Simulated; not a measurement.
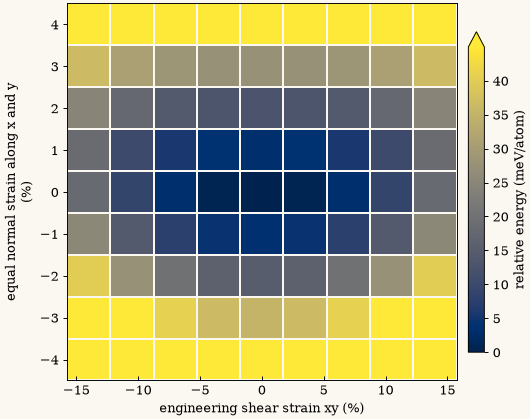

Energy landscape of LuSe (Fm-3m, No. 225; 2 atoms in the cell). 
- The energy is mapped over two homogeneous strains (x, y and z along the cube axes).
- The first coordinate is: engineering shear strain xy; the second: equal normal strain along x and y.
- Nothing is relaxed (symmetry fixes all fractional coordinates).
- The scan uses a 9 × 9 grid; 45 points were computed and 36 follow by symmetry.
- Points are written as (first, second).
- All energies are given in meV/atom relative to the lowest grid point.
- Level of theory: DFT PBEsol, scalar-relativistic, plane waves, PAW. Settings: cutoff 420 eV, k-mesh 14×14×14, gaussian smearing 0.15 eV, no spin polarisation.

Drawn: one coloured cell a grid point, one colour for all values above the top of the scale. 

### Where are the wells?

The lowest grid point is at (0.0 %, 0 %). No other kind of well shows on this grid. The highest grid point, (−14.0 %, −4 %), lies 97 meV/atom above the lowest. Round the minimum the two coordinates are nearly uncoupled.

Time for the 45 points that were run: 5.2 min on 2 threads of Intel(R) Xeon(R) 6975P-C (Granite Rapids) (shared host).
